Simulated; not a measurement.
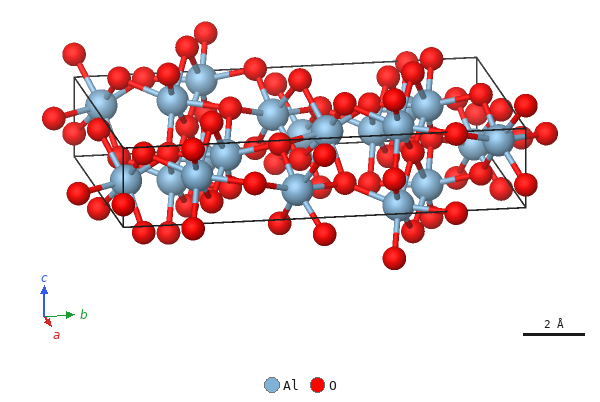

Figure 1. The structure as given in the input (ball-and-stick view of the cell 4 times as large as that of the calculation, set on its symmetry axes, seen slightly off an axis; bonded neighbours outside the cell are drawn too). Near neighbours in the crystal (not all of them lie inside the picture): Al has 6 O at 1.80 to 2.01 Å; O has 4 Al at 1.80 to 2.01 Å.

## Band-structure calculation, with input and output: Al2O3

- system: Al2O3 (Fdd2, 10 atoms in the cell)
- method: DFT, r2SCAN+rVV10, plane waves, PAW, no spin polarisation

The structure was built on a prototype by a generator. The geometry comes from this level: r2scan-rvv10.

Output
```
basis.fft_grid_basis auto: the FFT boxes are laid along the combinations [[1, 1, -1], [0, 1, 0], [1, 0, 0]] of the cell's own vectors, 2.722, 4.692 and 6.913 Å long. The dense box has 24×40×60 points. Along the cell's own vectors, as sized, it would have 60×40×72, 3.00 times as many. basis.fft_grid_basis: typed keeps the cell's own vectors: state it where this run's energies or levels are differenced outside the engine with another run's, or held beside a run that keeps those vectors.
scf.n_extra_bands = 6 over 24 filled bands (N_el = 48.0): the run solves 30 bands
Engine: dft, aarch64-unknown-linux-gnu
Pseudopotentials: kind: paw
Pseudopotential: Al, paw, valence charge 3, recommended cutoff 500 eV (meta_gga), Al.paw
Pseudopotential: O, paw, valence charge 6, recommended cutoff 500 eV (meta_gga), O.paw
Functional definition: r2SCAN+rVV10
  parameter k0 = 0.174
  parameter k1 = 0.065
  parameter a1 = 4.9479
  exchange = r2scan_x(k0 = k0, k1 = k1, a1 = a1)
  correlation = r2scan_c + rvv10(11.95, 0.0093)
Crystal: 10 atoms, lattice volume = 82.837 Å³
Basis set: ecut = 500 eV, 2093 PW (Γ), FFT grids on a1+a2−a3, a2, a1, exchange–correlation on 96×160×240 points (64 copies of the dense FFT grid, shifted against one another)
Bands: 30, of which v1, the nominal top of the filled ones, is band 24 counted from 1 (23 counted from 0)
Symmetry: 4 space group operations
Space group: Fdd2 (ITA 43), of the structure as read, at distance tolerance 4.4e-5 Å
k-points: 280 of 1728 (time reversal used)
Non-local potential: Al, projectors of the file, l = 0: 2, l = 1: 2, l = 2: 1
Non-local potential: O, projectors of the file, l = 0: 2, l = 1: 2, l = 2: 1
PAW form: soft (Blöchl's): semilocal exchange-correlation on the pseudo side does not see the compensation charge
rVV10 density: all electrons in the spheres
PAW frozen core: Al, regenerated for the run's functional (the file was generated under x = pbe(κ = 0.804, μ = 0.2195149727645171), c = pbe(β = 0.06672455060314922))
PAW frozen core: O, regenerated for the run's functional (the file was generated under x = pbe(κ = 0.804, μ = 0.2195149727645171), c = pbe(β = 0.06672455060314922))
PAW one-centre angular grid: Al, 302 points (default); XC on 160 Gauss nodes
PAW one-centre angular grid: O, 302 points (default); XC on 160 Gauss nodes
Initial density: superposition of atomic densities (neutral atoms: chi_scale 0, normalization atom), corrected by the library's trained network
Initial wavefunctions: pseudopotential atomic-orbital guess
Functional: x = r2scan, c = r2scan + rvv10(b = 11.95, C = 0.0093); τ floored in thin density (d = 2e-4 eV/Å³)
SCF iter   1: F=—  HF=-5584.661575 eV  |F-HF|=—  |Δ(HF+E_count)|=         —  Δρ=7.65e-3  dr2=4.48e-2  dr2_τ=6.13e-1  ethr=1.77e-3  ⟨swp⟩=9.8  Hψ=49959  notcnv=0  defer=21
preconditioner: auto → Resta (q_TF=auto, 2.491 Å⁻¹)  ε∞=3.7  [insulator: Δε(μ)=5.562 eV  Ē_g=17.338 eV  σ=0.030 eV  W_gap=1.00  n_scr=22 (ndim 8)  ℏωp=28.3 eV  f_vac=0.000  D(μ)=0.00/eV (n_scr^D=0)  ε∞_Penn≈3.7]
SCF iter   2: F=—  HF=-5585.191534 eV  |F-HF|=—  |Δ(HF+E_count)|=   5.30e-1  Δρ=5.97e-3  dr2=2.42e-2  dr2_τ=8.31e-4  ethr=9.34e-5  ⟨swp⟩=3.2  Hψ=19796  notcnv=0  defer=488
SCF iter   3: F=—  HF=-5585.188525 eV  |F-HF|=—  |Δ(HF+E_count)|=   3.01e-3  Δρ=3.89e-3  dr2=1.04e-2  dr2_τ=7.40e-4  ethr=5.04e-5  ⟨swp⟩=2.9  Hψ=16183  notcnv=0  defer=488
SCF iter   4: F=—  HF=-5585.186203 eV  |F-HF|=—  |Δ(HF+E_count)|=   2.32e-3  Δρ=4.67e-4  dr2=5.57e-5  dr2_τ=8.89e-5  ethr=2.17e-5  ⟨swp⟩=2.0  Hψ=15095  notcnv=0  defer=488
SCF iter   5: F=—  HF=-5585.186219 eV  |F-HF|=—  |Δ(HF+E_count)|=   1.58e-5  Δρ=1.66e-4  dr2=1.22e-5  dr2_τ=1.44e-6  ethr=1.16e-7  ⟨swp⟩=2.3  Hψ=13693  notcnv=0  defer=488
SCF iter   6: F=—  HF=-5585.186220 eV  |F-HF|=—  |Δ(HF+E_count)|=   9.61e-7  Δρ=5.36e-5  dr2=1.56e-6  dr2_τ=1.66e-7  ethr=2.55e-8  ⟨swp⟩=2.0  Hψ=13585  notcnv=0  defer=488
SCF iter   7: F=-5585.186220 eV  HF=-5585.186220 eV  |F-HF|=9.63e-9  |Δ(HF+E_count)|=   1.83e-7  Δρ=1.23e-5  dr2=8.99e-8  dr2_τ=8.29e-9  ethr=2.08e-10  ⟨swp⟩=10.3  Hψ=44028  notcnv=0
SCF 1 converged in 7 iterations: F = -5585.186220 eV  dr2 = 8.99e-8
  greatest PAW one-centre occupation: 0.867 electrons in one spin orbital (limit 2), on the O atom at site 8 (counted from 0), in its partial waves of l = 0
```

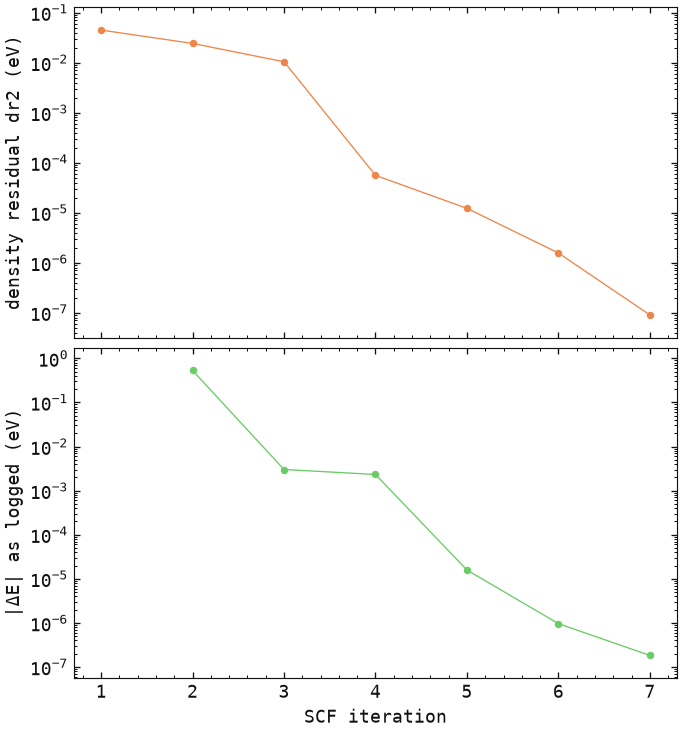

Figure 2. Convergence of the self-consistent field: density residual dr2 and size of the energy change against the SCF iteration. The residual falls at every step.

```
NSCF: frozen V_eff on 9 k-points
SCF converged after 7 iterations
Free energy (F): -5585.186220 eV
Harris-Foulkes:  -5585.186220 eV  (|F-HF|=9.63e-9)
Internal energy: -5585.186220 eV  (E = F + TS)
E sigma→0 (E₀):  -5585.186220 eV
Fermi energy:    11.606300 eV
--- Per-component energies (eV) ---
  E_band       = 60.314429
  E_kinetic    = 1192.134783
  E_local      = -1913.829291  (includes V_loc(G=0)·N_el)
  E_nonlocal   = 318.001338
  E_hartree    = 717.515330
  E_xc         = -598.141374
  E_vxc        = -778.102826  (∫ρ·V_xc dr)
  E_paw        = -2855.980435  (= ΣΔE_a)
  E_vpaw       = -240.033398  (= ΣTr[D̂ρ^β])
  E_aug_tail   = 0.004709  (compensation charges beyond the density's cutoff)
  E_vtau       = 47.097715  (kinetic-family band-sum trace: ∫τ·v_τ [+ j·A + Jᵃ·Aᵃ] dr)
  E_ewald      = -2444.459203
  E_core_change = -0.432078  (= ΣΔE_core)
  E_smearing   = -0.000000  (= −TS)
  E_closure    = 0.000000  (closes the sum)
  Σ components = -5585.186220   (vs F -5585.186220, Δ=0.00e0)
--- Forces (eV/Å), atoms counted from 1 ---
  atom   1  Al     0.00014251    -0.00011244     0.00006105
  atom   2  Al    -0.00014251     0.00011244     0.00006105
  atom   3  Al    -0.00014251    -0.00011244     0.00006105
  atom   4  Al     0.00014251     0.00011244     0.00006105
  atom   5  O      0.00000000     0.00000000     0.00158945
  atom   6  O      0.00000000     0.00000000     0.00158945
  atom   7  O      0.00064944     0.00111943    -0.00087755
  atom   8  O     -0.00064944    -0.00111943    -0.00087755
  atom   9  O      0.00064944    -0.00111943    -0.00087755
  atom  10  O     -0.00064944     0.00111943    -0.00087755
  max |Σ_I F_I| component: 8.71e-5 eV/Å
--- Stress (GPa, compression-positive) ---
        0.012219       0.000000       0.000000
        0.000000       0.011234       0.000000
        0.000000       0.000000       0.011502
  P = ⅓ Tr σ = 0.0117 GPa (0.117 kbar)
--- Band table (eV; the first three rows and the last of 280) ---
  k-point 0: bands = ["-12.4375", "-11.1312", "-10.4436", "-10.2452", "-9.6213", "-9.3744", "0.8515", "2.3303", "3.0269", "3.0514", "3.9345", "4.2035", "4.3942", "5.9180", "6.2039", "6.3665", "6.4401", "6.7569", "6.8544", "7.4402", "7.6022", "7.6042", "8.0162", "8.7722", "14.4031", "17.0848", "17.7134", "18.8795", "19.1109", "20.3968"]
  k-point 1: bands = ["-12.3497", "-11.0832", "-10.3821", "-10.2113", "-9.6069", "-9.3609", "0.9617", "2.3357", "3.0176", "3.1666", "3.9505", "4.1231", "4.3582", "5.5909", "5.9862", "6.1495", "6.3169", "6.7196", "6.8709", "7.2006", "7.2555", "7.5479", "8.0173", "8.7053", "14.8256", "17.4366", "17.8854", "19.2532", "19.3806", "20.6163"]
  k-point 2: bands = ["-12.0948", "-10.9429", "-10.2207", "-10.1109", "-9.5687", "-9.3290", "1.2699", "2.3724", "2.9660", "3.3287", "3.7192", "3.9579", "4.3401", "4.8701", "5.5627", "5.6560", "6.0987", "6.2757", "6.6253", "6.7360", "7.0276", "7.3688", "8.0055", "8.5063", "15.8035", "18.0584", "18.3884", "19.8690", "20.1158", "20.3026"]
  k-point 279: bands = ["-11.1567", "-11.1567", "-11.0747", "-11.0747", "-9.5913", "-9.5913", "1.4634", "1.4634", "3.9281", "3.9281", "4.1491", "4.1491", "5.8587", "5.8587", "5.9575", "5.9575", "6.5038", "6.5038", "7.1151", "7.1151", "7.2288", "7.2288", "7.8256", "7.8256", "17.2967", "17.2967", "17.6910", "17.6910", "18.0251", "18.0251"]
```

File bands.tsv
```
# k_distance	band_0	band_1	band_2	band_3	band_4	band_5	band_6	band_7	band_8	band_9	band_10	band_11	band_12	band_13	band_14	band_15	band_16	band_17	band_18	band_19	band_20	band_21	band_22	band_23	band_24	band_25	band_26	band_27	band_28	band_29
# fermi_ev = 11.606300
# lock_threshold_ev = 1e-6
# [0, 0, 0] at k_distance = 0.000000
# [0, 0.5, 0.5] at k_distance = 0.699593
# [0.5, 0.5, 1] at k_distance = 1.163131
# [0.5, 0, 0.5] at k_distance = 1.862725
# [0.2830403615, 0.2830403615, 0] at k_distance = 3.249287
# [0.7169596385, 0.7169596385, 1] at k_distance = 4.142248
# [0.2371195773, 0.7371195773, 0.5] at k_distance = 4.615039
# [0.7628804227, 0.2628804227, 0.5] at k_distance = 5.462650
# [0.5, 0.5, 0.5] at k_distance = 5.886455
# levels_relative_to = fermi_ev
# free_energy_ev = -5585.186220
# largest_residual_norms_ev = 1.289e-4 1.387e-4 2.180e-4 3.629e-4 2.413e-4 3.126e-4 3.102e-4 5.219e-4 5.547e-4 1.081e-3 7.327e-4 7.315e-4 7.658e-4 7.018e-4 5.631e-4 8.518e-4 5.730e-4 7.306e-4 6.788e-4 8.419e-4 2.921e-4 6.854e-4 2.513e-4 9.034e-4 9.488e-4 1.398e-3 8.444e-4 1.042e-3 1.371e-3 4.148e-3
0.000000	-24.043776	-22.737511	-22.049870	-21.851504	-21.227635	-20.980678	-10.754838	-9.275950	-8.579386	-8.554913	-7.671790	-7.402846	-7.212082	-5.688276	-5.402370	-5.239814	-5.166245	-4.849411	-4.751856	-4.166110	-4.004050	-4.002108	-3.590073	-2.834089	2.796819	5.478461	6.107143	7.273163	7.504568	8.790487
0.699593	-23.097464	-23.097464	-22.039350	-22.039350	-21.533921	-21.533921	-9.539994	-9.539994	-8.472572	-8.472572	-7.459015	-7.459015	-5.985859	-5.985859	-5.591455	-5.591455	-4.992132	-4.992132	-4.706680	-4.706680	-4.171316	-4.171316	-3.356501	-3.356501	5.122003	5.122003	6.341076	6.341076	6.467431	6.467431
1.163131	-22.763010	-22.763010	-22.681015	-22.681015	-21.197553	-21.197553	-10.142890	-10.142890	-7.678185	-7.678185	-7.457219	-7.457219	-5.747613	-5.747613	-5.648755	-5.648755	-5.102531	-5.102531	-4.491151	-4.491151	-4.377487	-4.377487	-3.780709	-3.780709	5.690420	5.690420	6.084687	6.084687	6.418835	6.418835
1.862725	-23.601298	-23.601298	-21.603008	-21.603008	-21.223067	-21.223067	-10.396605	-10.396605	-8.845702	-8.845702	-6.802018	-6.802018	-5.717108	-5.717108	-5.379088	-5.379088	-5.111458	-5.111458	-4.737233	-4.737233	-4.193180	-4.193180	-3.636854	-3.636854	4.311379	4.311379	6.595909	6.595909	8.369992	8.369992
3.249287	-21.865041	-21.769962	-21.724083	-21.442965	-21.203694	-20.838890	-10.398291	-10.002563	-9.667016	-9.205128	-8.481126	-8.092640	-8.071542	-7.841240	-6.552628	-6.320076	-5.945433	-5.591680	-5.453873	-5.267789	-4.889007	-4.473045	-4.320958	-3.508022	5.732914	5.999634	6.551244	7.035700	7.889331	9.018141
4.142248	-21.865041	-21.769962	-21.724083	-21.442965	-21.203694	-20.838890	-10.398291	-10.002563	-9.667016	-9.205128	-8.481126	-8.092640	-8.071542	-7.841240	-6.552628	-6.320076	-5.945433	-5.591680	-5.453873	-5.267789	-4.889007	-4.473045	-4.320958	-3.508022	5.732914	5.999634	6.551244	7.035700	7.889331	9.018141
4.615039	-21.889345	-21.889345	-21.454583	-21.454583	-20.974711	-20.974711	-10.416467	-10.416467	-9.258088	-9.258088	-8.699234	-8.699234	-7.762598	-7.762598	-6.268513	-6.268513	-5.651003	-5.651003	-5.483661	-5.483661	-4.844818	-4.844818	-3.979509	-3.979509	5.816573	5.816573	7.052188	7.052188	8.148043	8.148043
5.462650	-21.889345	-21.889345	-21.454583	-21.454583	-20.974711	-20.974711	-10.416467	-10.416467	-9.258088	-9.258088	-8.699234	-8.699234	-7.762598	-7.762598	-6.268513	-6.268513	-5.651003	-5.651003	-5.483661	-5.483661	-4.844818	-4.844818	-3.979509	-3.979509	5.816573	5.816573	7.052188	7.052188	8.148043	8.148043
5.886455	-22.001833	-21.823465	-21.608754	-21.116996	-21.033249	-21.004607	-10.459849	-10.234217	-9.426803	-9.281340	-9.018880	-8.515003	-7.630530	-7.374897	-7.110392	-6.045228	-5.995389	-5.587619	-5.354736	-5.244088	-4.890761	-4.739106	-4.208850	-3.712516	5.747998	6.092109	6.535724	7.219056	7.720336	8.367830
```

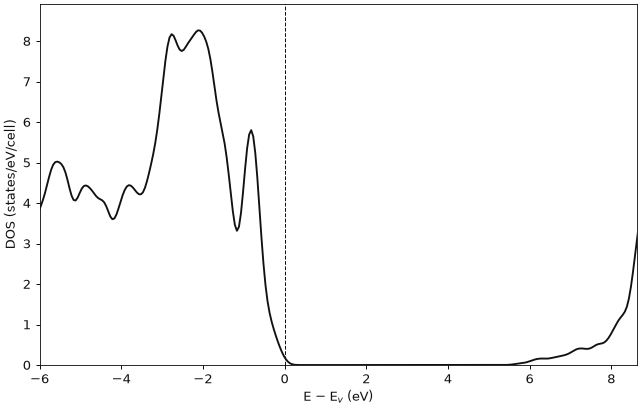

Figure 3. Density of states (the curve is built from the levels of the k mesh with Gaussians 0.3 eV wide, which also blur the band edges), with energies from the valence-band top. There is a gap of 5.63 eV on the k-point mesh. Small ripples come from the finite k-point mesh.

This output came from the following input.

Input
```yaml
crystal:
  lattice:
    - [0.0, 6.7774193552, 1.3608929409]
    - [4.4905994177, 0.0, 1.3608929409]
    - [4.4905994177, 6.7774193552, 0.0]
  atoms:
    - { symbol: Al, position: [0.8246013216, 0.6678515128, 0.07204283] }
    - { symbol: Al, position: [0.6678515128, 0.8246013216, 0.4355043357] }
    - { symbol: Al, position: [0.8144956643, 0.17795717, 0.5821484872] }
    - { symbol: Al, position: [0.17795717, 0.8144956643, 0.4253986784] }
    - { symbol: O, position: [0.2875351464, 0.2875351464, 0.7124648536] }
    - { symbol: O, position: [0.5375351464, 0.5375351464, 0.9624648536] }
    - { symbol: O, position: [1.0178962713, 0.395016248, 0.1398977769] }
    - { symbol: O, position: [0.395016248, 1.0178962713, 0.4471897038] }
    - { symbol: O, position: [0.1101022231, 0.8028102962, 0.2321037287] }
    - { symbol: O, position: [0.8028102962, 0.1101022231, 0.854983752] }
kpoints:
  mp_grid: { grid: [12, 12, 12] }
  band_path:
    path:
      - [0.0, 0.0, 0.0]
      - [0.0, 0.5, 0.5]
      - [0.5, 0.5, 1.0]
      - [0.5, 0.0, 0.5]
      - [0.2830403615, 0.2830403615, 0.0]
      - [0.7169596385, 0.7169596385, 1.0]
      - [0.2371195773, 0.7371195773, 0.5]
      - [0.7628804227, 0.2628804227, 0.5]
      - [0.5, 0.5, 0.5]
    npoints: 1
hamiltonian:
  xc: r2scan
  dispersion: rvv10
scf:
  occupations: { method: fermi_dirac, width: 0.03 }
  n_extra_bands: 6
output:
  forces: true
  stress: true
  eigenvalues: true
```

Launched with:
```bash
dft run input.yaml --threads 4 --pin off --max-ram 4608MiB --backend cpu --events-out ev --progress --plain --runs-dir out
```

Summary

| quantity | value |
| --- | --- |
| outcome | converged |
| space group (tolerance 0.01 Å) | Fdd2 (43) |
| electrons treated | 48 |
| free energy | −5585.1862 eV |
| Fermi energy | 11.606 eV |
| gap on the k-point mesh | 5.63 eV |
| pressure | 0.01 GPa |
| largest force (length of the vector) | 0.002 eV/Å |
| hardware | 4 threads of Arm Neoverse V1, 24 GiB of memory available, shared host |
| wall time | 58 s (CPU time 3.8 min) |
| peak memory | 1 GiB |
